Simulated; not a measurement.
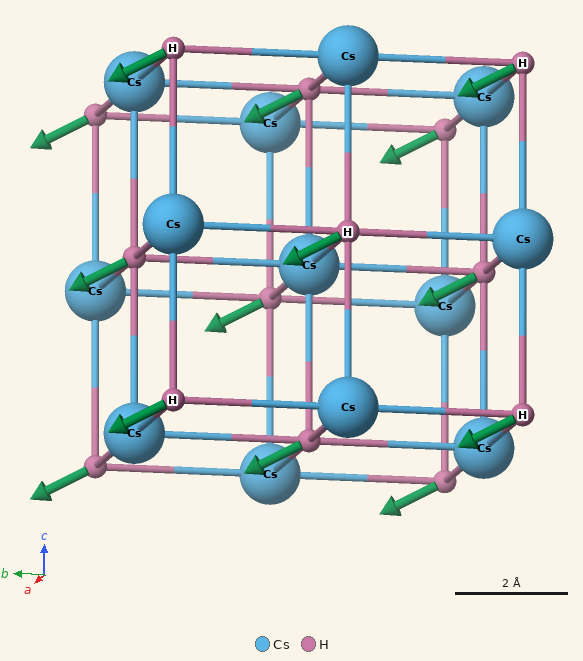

One vibrational mode of solid CsH (a generated structure) at the zone centre. The green arrows are the displacements of the atoms (eigenvector over the root of the mass), of arbitrary overall length and sign. The picture is a ball-and-stick view of the conventional cell (4 times the calculation's cell), seen from a free direction. Lengths and directions refer to the drawn axes.

The calculation used an electronic-structure code, DFT PBE, scalar-relativistic, plane waves, PAW. Settings: plane-wave cutoff 420 eV; k-point mesh 9 × 9 × 9; occupations fixed; no spin polarisation.

Frequencies are those without the non-analytic (LO–TO) term.

**What mode is this, and where does it lie in the spectrum?**

This is the T₁u mode (triply degenerate; one member of the set is drawn) at 351 cm⁻¹, the only optical level, infrared-active by symmetry. The Cs atoms hardly move; the H sublattice moves as a whole against them, along [1 2 −1]; it stretches the shortest Cs–H bonds (3.22 Å); the kinetic energy is shared as H 99 %, Cs 1 %.

The PBE phonon run behind this took 4.7 min of wall time on one thread of Intel Xeon 6975P-C (Granite Rapids), with a peak memory of 1.3 GiB. The command was `dft run input.yaml --threads 1 --pin off --max-ram 2048MiB --backend cpu --events-out ev --progress --plain --runs-dir out`. The host was shared, and the program was a development build.
